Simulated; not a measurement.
# Geometry relaxation, with input and output: CdSe$_{2}$ (part 3 of 3)

The same run, continued: CdSe$_{2}$ (P-6m2, 3 atoms in the cell); DFT, r2SCAN+rVV10, plane waves, PAW, no spin polarisation; cutoff 500 eV, 12×12×4 k-mesh, Fermi–Dirac smearing of 0.03 eV. The structure was built on a prototype by a generator. The geometry comes from this level: PBEsol.

Geometry of the input (Å; fractional positions):
```
3.3124  0.0000  0.0000
-1.6562  2.8686  0.0000
0.0000  0.0000  8.5040
Cd 0.0000  0.0000  0.0000
Se 0.3333  0.6667  0.2367
Se 0.3333  0.6667  0.7633
```

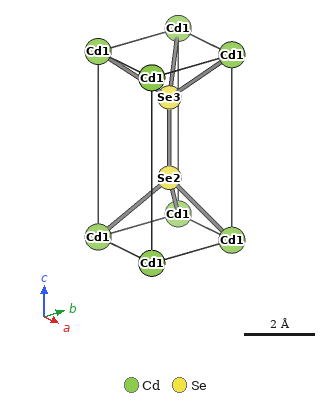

*The geometry at step 9 of the log (ball-and-stick view of the cell of the calculation, seen slightly off an axis; atoms are numbered from 1 in the order of the input).*

**File rho_z.tsv, continued**
```
3.058083	1.110223e-1
3.180407	1.369628e-1
3.302730	1.787235e-1
3.425053	2.545408e-1
3.547377	3.946019e-1
3.669700	6.347386e-1
3.792023	9.685279e-1
3.914347	1.282029e0
4.036670	1.393180e0
4.158993	1.228306e0
4.281317	9.096715e-1
4.403640	6.160993e-1
4.525963	4.327479e-1
4.648287	3.567799e-1
4.770610	3.707333e-1
4.892933	4.726597e-1
5.015257	6.620230e-1
5.137580	9.203056e-1
5.259903	1.195556e0
5.382227	1.409590e0
```

**File v_z.tsv**
```
# z_ang	v_es[eV]	v_tot[eV]
# format = dft-planar-average/11
# xc	r2scan
# density_cutoff_ev	2500
# datasets	Cd=:simpson_from_first_knot:soft:shift=0	Se=:simpson_from_first_knot:soft:shift=0
# lattice	4.064836071	0.000000000	-0.000000000
# lattice	-2.032418035	3.520251299	-0.000000000
# lattice	-0.000000000	-0.000000000	5.504549899
# sites	3
# site	48	0.000000000	-0.000000000	-0.000000000
# site	34	-0.000000000	2.346834200	1.484825891
# site	34	-0.000000000	2.346834200	4.019724008
0.000000	3.722348e0	-7.753535e0
0.122323	3.814438e0	-7.481755e0
0.244647	4.058881e0	-7.252742e0
0.366970	4.379364e0	-6.791726e0
0.489293	4.645061e0	-6.366591e0
0.611617	4.728029e0	-6.131149e0
0.733940	4.762490e0	-5.986992e0
0.856263	4.990808e0	-5.711929e0
0.978587	5.424290e0	-5.293920e0
1.100910	5.867250e0	-4.901803e0
1.223233	6.214332e0	-4.667659e0
1.345557	6.496719e0	-4.413197e0
1.467880	6.730285e0	-4.078277e0
1.590203	6.929101e0	-3.641098e0
1.712527	7.123343e0	-3.087766e0
1.834850	7.356007e0	-2.361928e0
1.957173	7.693959e0	-1.498211e0
2.079497	8.240324e0	-3.846061e-1
2.201820	9.079004e0	1.071754e0
2.324143	1.011732e1	2.689084e0
2.446467	1.104742e1	4.040001e0
2.568790	1.161470e1	4.835895e0
2.691113	1.185463e1	5.170618e0
2.813437	1.185463e1	5.170618e0
2.935760	1.161470e1	4.835895e0
3.058083	1.104742e1	4.040001e0
3.180407	1.011732e1	2.689084e0
3.302730	9.079004e0	1.071754e0
3.425053	8.240324e0	-3.846061e-1
3.547377	7.693959e0	-1.498211e0
3.669700	7.356007e0	-2.361928e0
3.792023	7.123343e0	-3.087766e0
3.914347	6.929101e0	-3.641098e0
4.036670	6.730285e0	-4.078277e0
4.158993	6.496719e0	-4.413197e0
4.281317	6.214332e0	-4.667659e0
4.403640	5.867250e0	-4.901803e0
4.525963	5.424290e0	-5.293920e0
4.648287	4.990808e0	-5.711929e0
4.770610	4.762490e0	-5.986992e0
4.892933	4.728029e0	-6.131149e0
5.015257	4.645061e0	-6.366591e0
5.137580	4.379364e0	-6.791726e0
5.259903	4.058881e0	-7.252742e0
5.382227	3.814438e0	-7.481755e0
```

**Trajectory as extended XYZ (Å, eV, eV/Å), 16 frames, from step=1 to step=16**
```
3
Lattice="3.3124 0.0000 0.0000 -1.6562 2.8686 0.0000 0.0000 0.0000 8.5040" Properties=species:S:1:pos:R:3:forces:R:3 step=1 energy=-19219.51930 pressure_GPa=1.36
Cd    0.0000    0.0000    0.0000    0.0000   0.0000   0.0000
Se    0.0000    1.9124    2.0132    0.0000   0.0000   0.0865
Se    0.0000    1.9124    6.4907    0.0000   0.0000  -0.0865
3
Lattice="3.4227 0.0000 0.0000 -1.7114 2.9642 0.0000 0.0000 0.0000 8.2469" Properties=species:S:1:pos:R:3:forces:R:3 step=2 energy=-19219.55379 pressure_GPa=-1.31
Cd    0.0000    0.0000    0.0000    0.0000   0.0000   0.0000
Se    0.0000    1.9761    1.9864    0.0000   0.0000  -0.1042
Se    0.0000    1.9761    6.2605    0.0000   0.0000   0.1042
3
Lattice="3.4162 0.0000 0.0000 -1.7081 2.9585 0.0000 0.0000 0.0000 7.9599" Properties=species:S:1:pos:R:3:forces:R:3 step=3 energy=-19219.57801 pressure_GPa=-0.79
Cd    0.0000    0.0000    0.0000    0.0000   0.0000   0.0000
Se    0.0000    1.9723    1.9744    0.0000   0.0000  -0.0454
Se    0.0000    1.9723    5.9854    0.0000   0.0000   0.0454
3
Lattice="3.4207 0.0000 0.0000 -1.7104 2.9624 0.0000 0.0000 0.0000 7.5455" Properties=species:S:1:pos:R:3:forces:R:3 step=4 energy=-19219.60701 pressure_GPa=0.21
Cd    0.0000    0.0000    0.0000    0.0000   0.0000   0.0000
Se    0.0000    1.9749    1.9423    0.0000   0.0000   0.0670
Se    0.0000    1.9749    5.6032    0.0000   0.0000  -0.0670
3
Lattice="3.4516 0.0000 0.0000 -1.7258 2.9892 0.0000 0.0000 0.0000 7.1270" Properties=species:S:1:pos:R:3:forces:R:3 step=5 energy=-19219.63011 pressure_GPa=0.84
Cd    0.0000    0.0000    0.0000    0.0000   0.0000   0.0000
Se    0.0000    1.9928    1.9100    0.0000   0.0000  -0.0039
Se    0.0000    1.9928    5.2169    0.0000   0.0000   0.0039
3
Lattice="3.5411 0.0000 0.0000 -1.7705 3.0666 0.0000 0.0000 0.0000 6.7153" Properties=species:S:1:pos:R:3:forces:R:3 step=6 energy=-19219.70363 pressure_GPa=1.79
Cd    0.0000    0.0000    0.0000    0.0000   0.0000   0.0000
Se    0.0000    2.0444    1.8151    0.0000   0.0000   0.1787
Se    0.0000    2.0444    4.9003    0.0000   0.0000  -0.1787
3
Lattice="3.6391 0.0000 0.0000 -1.8195 3.1515 0.0000 0.0000 0.0000 6.2991" Properties=species:S:1:pos:R:3:forces:R:3 step=7 energy=-19219.98102 pressure_GPa=2.29
Cd    0.0000    0.0000    0.0000    0.0000   0.0000   0.0000
Se    0.0000    2.1010    1.7311    0.0000   0.0000   0.4739
Se    0.0000    2.1010    4.5680    0.0000   0.0000  -0.4739
3
Lattice="3.7245 0.0000 0.0000 -1.8623 3.2255 0.0000 0.0000 0.0000 5.8840" Properties=species:S:1:pos:R:3:forces:R:3 step=8 energy=-19220.38920 pressure_GPa=4.17
Cd    0.0000    0.0000    0.0000    0.0000   0.0000   0.0000
Se    0.0000    2.1503    1.6542    0.0000   0.0000   0.2991
Se    0.0000    2.1503    4.2298    0.0000   0.0000  -0.2991
3
Lattice="3.8783 0.0000 0.0000 -1.9391 3.3587 0.0000 0.0000 0.0000 5.4693" Properties=species:S:1:pos:R:3:forces:R:3 step=9 energy=-19220.62501 pressure_GPa=6.20
Cd    0.0000    0.0000    0.0000    0.0000   0.0000   0.0000
Se    0.0000    2.2391    1.5495    0.0000   0.0000  -0.9923
Se    0.0000    2.2391    3.9198    0.0000   0.0000   0.9923
3
Lattice="4.0386 0.0000 0.0000 -2.0193 3.4976 0.0000 0.0000 0.0000 5.5557" Properties=species:S:1:pos:R:3:forces:R:3 step=10 energy=-19220.80427 pressure_GPa=-0.23
Cd    0.0000    0.0000    0.0000    0.0000   0.0000   0.0000
Se    0.0000    2.3317    1.5009    0.0000   0.0000   0.0519
Se    0.0000    2.3317    4.0548    0.0000   0.0000  -0.0519
3
Lattice="4.0600 0.0000 0.0000 -2.0300 3.5161 0.0000 0.0000 0.0000 5.4956" Properties=species:S:1:pos:R:3:forces:R:3 step=11 energy=-19220.80799 pressure_GPa=0.17
Cd    0.0000    0.0000    0.0000    0.0000   0.0000   0.0000
Se    0.0000    2.3441    1.4807    0.0000   0.0000   0.0284
Se    0.0000    2.3441    4.0149    0.0000   0.0000  -0.0284
3
Lattice="4.0588 0.0000 0.0000 -2.0294 3.5151 0.0000 0.0000 0.0000 5.5077" Properties=species:S:1:pos:R:3:forces:R:3 step=12 energy=-19220.80824 pressure_GPa=-0.01
Cd    0.0000    0.0000    0.0000    0.0000   0.0000   0.0000
Se    0.0000    2.3434    1.4875    0.0000   0.0000  -0.0136
Se    0.0000    2.3434    4.0202    0.0000   0.0000   0.0136
3
Lattice="4.0587 0.0000 0.0000 -2.0293 3.5149 0.0000 0.0000 0.0000 5.5075" Properties=species:S:1:pos:R:3:forces:R:3 step=13 energy=-19220.80825 pressure_GPa=0.00
Cd    0.0000    0.0000    0.0000    0.0000   0.0000   0.0000
Se    0.0000    2.3433    1.4866    0.0000   0.0000  -0.0011
Se    0.0000    2.3433    4.0209    0.0000   0.0000   0.0011
3
Lattice="4.0587 0.0000 0.0000 -2.0293 3.5149 0.0000 0.0000 0.0000 5.5075" Properties=species:S:1:pos:R:3:forces:R:3 step=14 energy=-19220.81718 pressure_GPa=0.12
Cd    0.0000    0.0000    0.0000    0.0000   0.0000   0.0000
Se    0.0000    2.3433    1.4866    0.0000   0.0000  -0.0008
Se    0.0000    2.3433    4.0209    0.0000   0.0000   0.0008
3
Lattice="4.0648 0.0000 0.0000 -2.0324 3.5203 0.0000 0.0000 0.0000 5.5046" Properties=species:S:1:pos:R:3:forces:R:3 step=15 energy=-19220.81731 pressure_GPa=0.02
Cd    0.0000    0.0000    0.0000    0.0000   0.0000   0.0000
Se    0.0000    2.3468    1.4848    0.0000   0.0000  -0.0009
Se    0.0000    2.3468    4.0197    0.0000   0.0000   0.0009
3
Lattice="4.0648 0.0000 0.0000 -2.0324 3.5203 0.0000 0.0000 0.0000 5.5046" Properties=species:S:1:pos:R:3:forces:R:3 step=16 energy=-19220.81735 pressure_GPa=0.02
Cd    0.0000    0.0000    0.0000    0.0000   0.0000   0.0000
Se    0.0000    2.3468    1.4848    0.0000   0.0000  -0.0009
Se    0.0000    2.3468    4.0197    0.0000   0.0000   0.0009
```

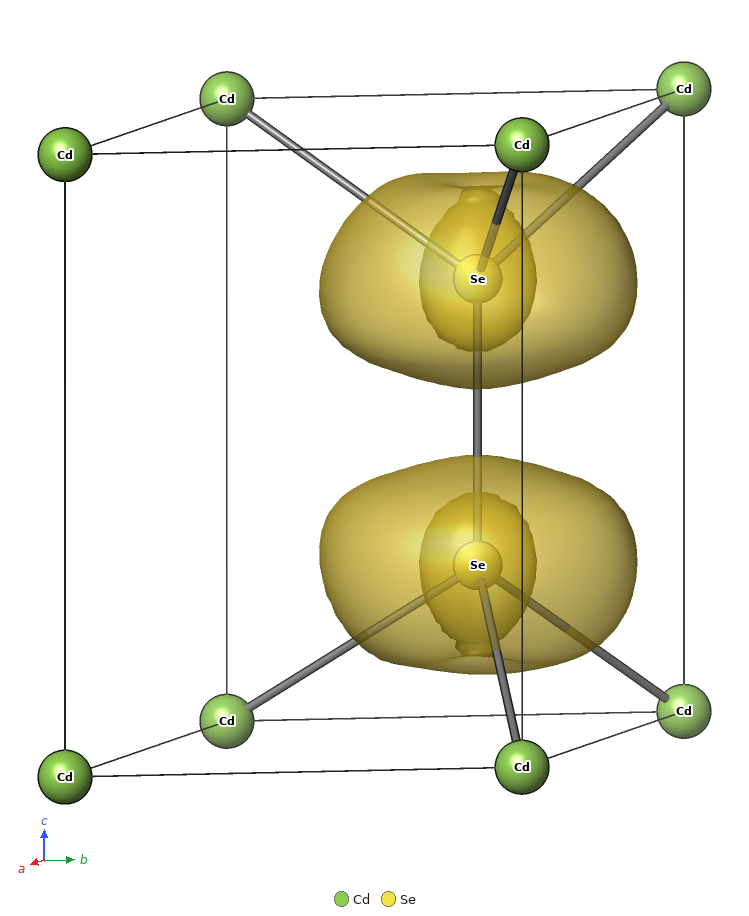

*Isosurface of the electron localisation function at 0.65 (yellow), seen slightly off an axis. Only the valence region is drawn (cores and ρ < 0.01 e/Å³ removed). Sticks mark near contacts. The outline is the cell set on symmetry axes.*

Values along some short contacts: Se–Se (2.53 Å): the ELF peaks at about 0.70 between the atoms. Cd–Se (2.78 Å): the ELF peaks at about 0.80 in the valence shell of Se, 0.8 Å from its nucleus, and drops to about 0.15 between the two atoms. In a PAW calculation such maps are meaningful between the atoms, not at the nuclei.

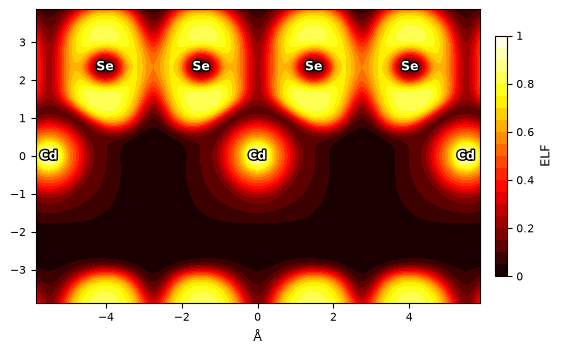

*Electron localisation function on the (110) plane of the conventional cell.*

The section cuts through Cd and Se sites. Se–Se (2.53 Å): the ELF peaks at about 0.70 between the atoms. Cd–Se (2.78 Å): the ELF peaks at about 0.80 in the valence shell of Se, 0.8 Å from its nucleus, and drops to about 0.15 between the two atoms. The strong features right at Cd lie inside the PAW spheres (semicore, d or f shells) and say nothing about bonding.

Run time: the r2SCAN+rVV10 relaxation behind this (3 atoms in its input) took 4.9 min on 2 threads of Intel Xeon at 2.7 GHz, with a peak memory of 0.74 GiB. The command was `dft run input.yaml --threads 2 --pin off --max-ram 2211MiB --backend cpu --events-out ev --progress --plain --runs-dir out`. The host was shared with other jobs. The program was a development build.
